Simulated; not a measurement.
# Calculations on Al

## 1. Relaxation

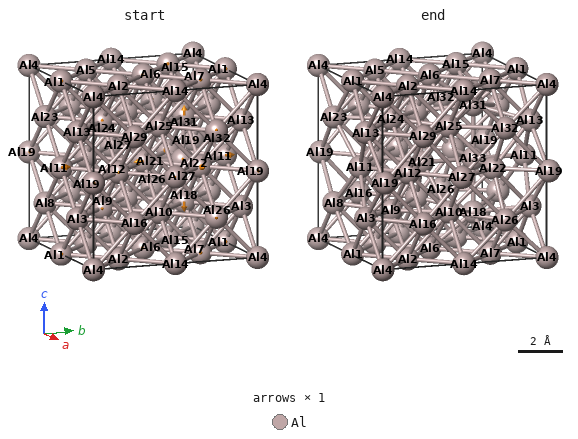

The structure of a defect cell of composition Al before (left) and after (right) a relaxation, at one scale. The orange arrows give the displacements, at their true length.

The picture is a ball-and-stick view of the cell of the calculation (origin shifted), seen slightly off an axis.

It is an interstitial Al in fcc Al. The run was meant to prepare an end point of a later path (interstitial hop) calculation, from a guessed geometry; whether the relaxed structure still is that end point isn't judged here.

The calculation used DFT LDA, scalar-relativistic, plane waves, PAW. Settings: plane-wave cutoff 420 eV; k-point mesh 2 × 2 × 2; occupations gaussian; smearing width 0.1 eV; no spin polarisation; atoms relaxed in a fixed cell; force threshold 0.03 eV/Å; at most 60 steps.

Q: Summarise the run.

A: Over 4 geometry steps the energy falls by 7.922 eV per cell of the calculation. The largest force component goes from 8.8 to 0.012 eV/Å. The largest moves, 0.49 Å, are those of Al atoms. The cell doesn't change. Among the contacts that change: Al–Al 2.864 → 3.548 Å, Al–Al 1.953 → 2.508 Å, Al–Al 2.087 → 2.508 Å, Al–Al 2.864 → 2.644 Å. Bond angles that change, for instance: Al–Al–Al 175.1° → 179.8°, Al–Al–Al 93.9° → 90.0°, Al–Al–Al 86.2° → 90.0°. The run took 19 s on 2 threads of Intel(R) Xeon(R) Platinum 8488C (Sapphire Rapids) (shared host), peak memory 0.96 GiB.

Limits of the set-up: the k-point mesh may be coarse for a cell with partly filled bands; the periodic images lie only 8.1 Å apart, so the values are limited by the cell's size.

## 2. Relaxation

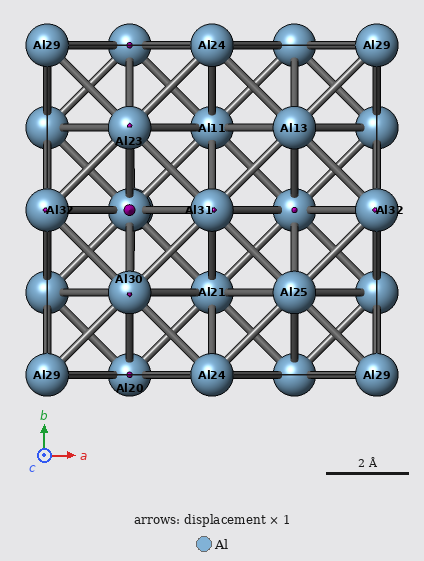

A relaxation of a defect cell of composition Al. The starting structure is drawn; purple arrows show the displacements, at their true length.

The picture is a ball-and-stick view of the cell of the calculation (origin shifted), seen along the c axis.

It is an interstitial Al in fcc Al. The run was meant to prepare an end point of a later path (interstitial hop) calculation, from a guessed geometry; whether the relaxed structure still is that end point isn't judged here.

These are results of an electronic-structure code, DFT LDA, scalar-relativistic, plane waves, PAW, not measurements. (plane-wave cutoff 420 eV; k-point mesh 2 × 2 × 2; occupations gaussian; smearing width 0.1 eV; no spin polarisation; atoms relaxed in a fixed cell; force threshold 0.03 eV/Å; at most 60 steps)

Q: What happened in the run?

A: Over 4 accepted moves (5 points after the start) the energy falls by 7.753 eV per cell of the calculation. The largest force component goes from 8.3 to 0.012 eV/Å. 1 step only repeated the SCF at the same geometry. The largest move is that of an Al atom, 0.50 Å along +a. The cell stays as it was. Some distances before and after: Al–Al 2.864 → 3.566 Å, Al–Al 2.864 → 3.545 Å, Al–Al 1.972 → 2.503 Å, Al–Al 2.004 → 2.506 Å. Among the angles between lasting bonds that change: Al–Al–Al 176.8° → 178.8°. Cost: 21 s on 2 threads of Intel(R) Xeon(R) Platinum 8488C (Sapphire Rapids) (shared host), peak memory 0.96 GiB.

Limits of the set-up: the k-point mesh may be coarse for a cell with partly filled bands; the periodic images lie only 8.1 Å apart, so the values are limited by the cell's size.

## 3. Path

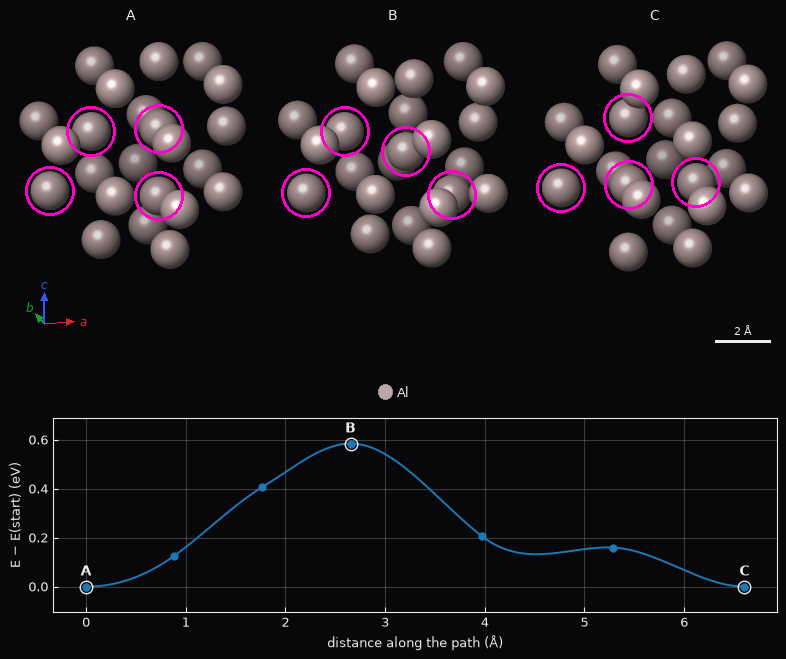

NEB run on Al with an interstitial Al (33 atoms in the cell). Images are numbered from 0 (start) to 6 (end). Frames A to C are images 0, 3, 6. The picture is a spheres-only view of the atoms within 4.4 Å of the middle of the path, seen slightly off an axis. The atoms that move most are ringed.

Theory: DFT LDA, scalar-relativistic, plane waves, PAW. Run with plane-wave cutoff 420 eV; k-point mesh 2 × 2 × 2; Gaussian smearing 0.1 eV; 5 movable images; climbing image; force threshold 0.05 eV/Å; iteration limit 80; starting path by image-dependent pair potential.

What happens along the path, and what is the barrier?

Answer. An Al atom travels furthest, 2.84 Å from end to end, along [−1 0 −1], on a path that bends up to 0.69 Å away from the straight line. At the highest image its nearest neighbour (Al) is 2.39 Å away, against 2.51 Å at the start, and the surrounding atoms stand up to 0.93 Å off the mean of their end positions. The barrier is about 0.58 eV in both directions, with image 3 at the top; the ends have the same energy. The band is converged.

Limits of the set-up: the k-point mesh may be coarse for a cell with partly filled bands; the periodic images lie only 8.1 Å apart, so the values are limited by the cell's size.

The run took 13 min on 2 threads of Intel(R) Xeon(R) Platinum 8488C (Sapphire Rapids), on a shared host, peak memory 1.9 GiB.
